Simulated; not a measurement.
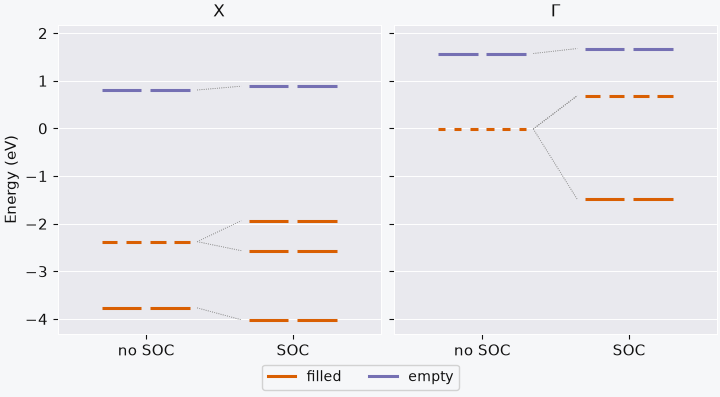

Levels at X and Γ, each bar one state with spin counted. Zero is the valence top without spin-orbit coupling, and the two sets are aligned on the mean of the six top valence states at X.

System: Li$_{3}$Bi, space group Fm-3m (No. 225), 4 atoms in the primitive cell, relaxed with r2SCAN; cubic a = 6.701 Å. Run without spin-orbit coupling: HSE06, built-in PAW set, 4×4×4 k mesh, 420 eV cutoff, fixed occupations. Run with it: HSE06, built-in PAW set, 4×4×4 k mesh, 420 eV cutoff, Fermi-Dirac smearing of 0.02 eV. Neither carries moments.

Q: How does spin-orbit coupling change the valence top at X?

A: Without it a twofold level lies 1.390 eV above a single one. The coupling mixes them into three pairs, the lower two 0.628 and 2.078 eV under the top one.

Q: What happens to the direct gaps?

A: The vertical gap goes from 3.18 to 2.82 eV at X and from 1.58 to 0.99 eV at Γ.

Q: And the smallest gap over all k points computed?

A: It narrows from 0.81 eV (valence top at (−0.076, 0, 0.076) in reduced coordinates, conduction bottom at X) to 0.20 eV (valence top at Γ, conduction bottom at X).

The k mesh is thin for exact exchange. The PAW data sets were made with another functional. The cell was built by a generator and needn't be a form met in nature.

Timing: of two timed runs behind this (inputs of 4 atoms), the shorter needed 33 s of wall time and the longer 2.8 min, on 2 threads of Arm Neoverse V2. Of these: HSE06 single point, 33 s. Launch command: `dft run input.yaml --threads 2 --pin off --max-ram 2211MiB --backend cpu --events-out ev --progress --plain --runs-dir out`. The hosts were shared with other jobs. The program was a development build.
